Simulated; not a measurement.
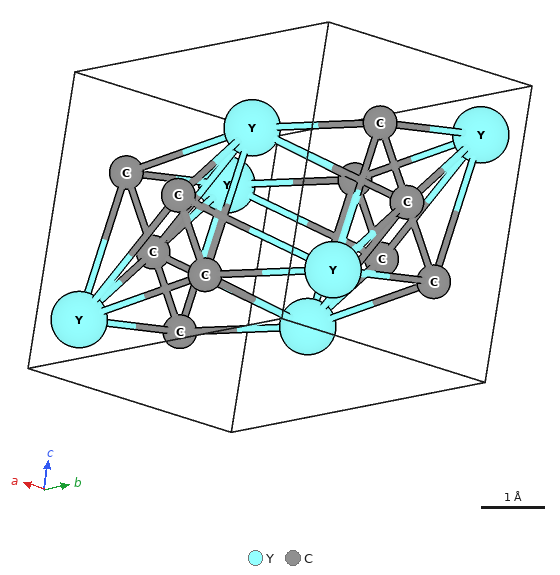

Lattice vibrations of a crystal of Y2C3 (a generated structure), at the zone centre. The picture is a ball-and-stick view of the conventional cell (2 times the calculation's cell), seen from a free direction. Lengths and directions refer to the drawn axes.

Method: DFT PBE, scalar-relativistic, plane waves, PAW.

The input:
```yaml
crystal:
  lattice:
    - [2.6314864543, -2.5982851362, 0.0008985178]
    - [2.6314864543, 2.5982851362, 0.0008985178]
    - [-1.2159413755, 0.0, 5.1599468384]
  atoms:
    - { symbol: "Y", position: [0.203880392, 0.203880392, 0.7911902623] }
    - { symbol: "Y", position: [0.796119608, 0.796119608, 0.2088097377] }
    - { symbol: C, position: [0.684297905, 0.684297905, 0.7284026512] }
    - { symbol: C, position: [0.315702095, 0.315702095, 0.2715973488] }
    - { symbol: C, position: [0.5, 0.5, 0.5] }
basis:
  ecutwfc: 420
kpoints:
  mp_grid: { grid: [10, 10, 8] }
hamiltonian:
  xc: pbe
scf:
  occupations: { method: fermi_dirac, width: 0.15 }
output:
  eigenvalues: true
phonons:
  method: dfpt
  eigenvectors: true
  qmesh: [2, 2, 1]
  temperatures: { t_max: 1000, t_step: 100 }
  qpath:
    path:
      - [[0.0, 0.0, 0.0], [0.0, 0.0, 0.5], [-0.44873678, 0.44873678, 0.5]]
      - [[-0.55126322, -0.44873678, 0.5], [-0.5, -0.5, 0.5], [0.0, 0.0, 0.0], [-0.5, 0.5, 0.0]]
      - [[-0.5, 0.0, 0.5], [0.0, 0.0, 0.0], [-0.5, 0.0, 0.0]]
    npoints: 8
```

Run as
```bash
dft run input.yaml --threads 1 --pin off --max-ram 2560MiB --backend cpu --events-out ev --progress --plain --runs-dir out
```

The frequencies depend somewhat on the k-mesh and the smearing.

Give the spectrum at this point.

The calculation's cell holds 5 atoms, so there are 12 optical modes, in 12 levels. The optical modes span 2B_g + 4A_g + 2A_u + 4B_u. No level is unstable.

```tsv
level	symmetry	frequency (cm⁻¹)	activity
1	B_g	145	Raman-active
2	A_g	158	Raman-active
3	A_g	199	Raman-active
4	A_u	251	infrared-active
5	B_u	274	infrared-active
6	A_g	295	Raman-active
7	B_u	335	infrared-active
8	B_g	383	Raman-active
9	A_u	472	infrared-active
10	B_u	605	infrared-active
11	A_g	984	Raman-active
12	B_u	1540	infrared-active
```

In this calculation the crystal has no gap, so free carriers would screen its infrared response.

The displacement patterns, 6 of the levels:

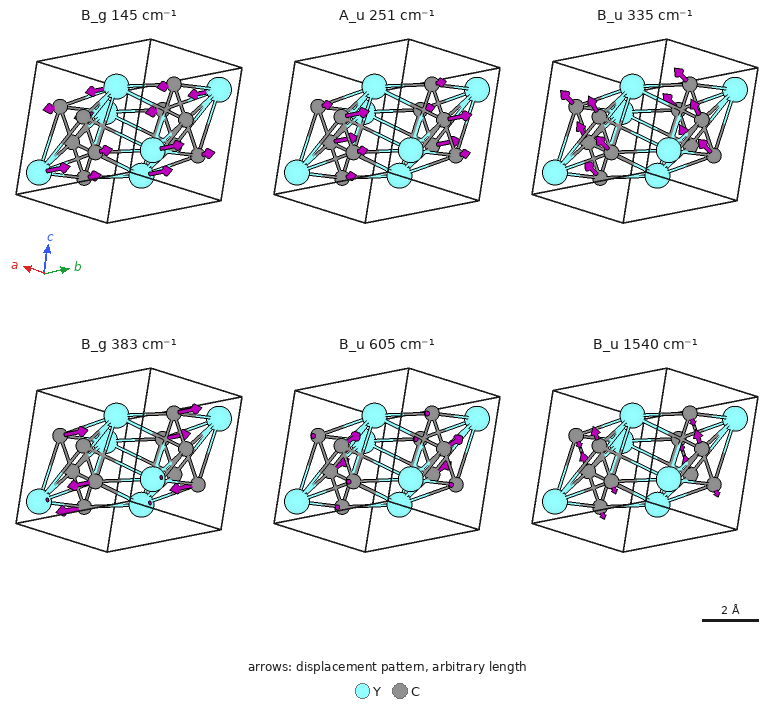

Time and hardware: the PBE phonon run behind this took 17 min of wall time on one thread of Arm Neoverse V2, with a peak memory of 1.6 GiB. The host was shared, so the time is rough. The program was a development build.
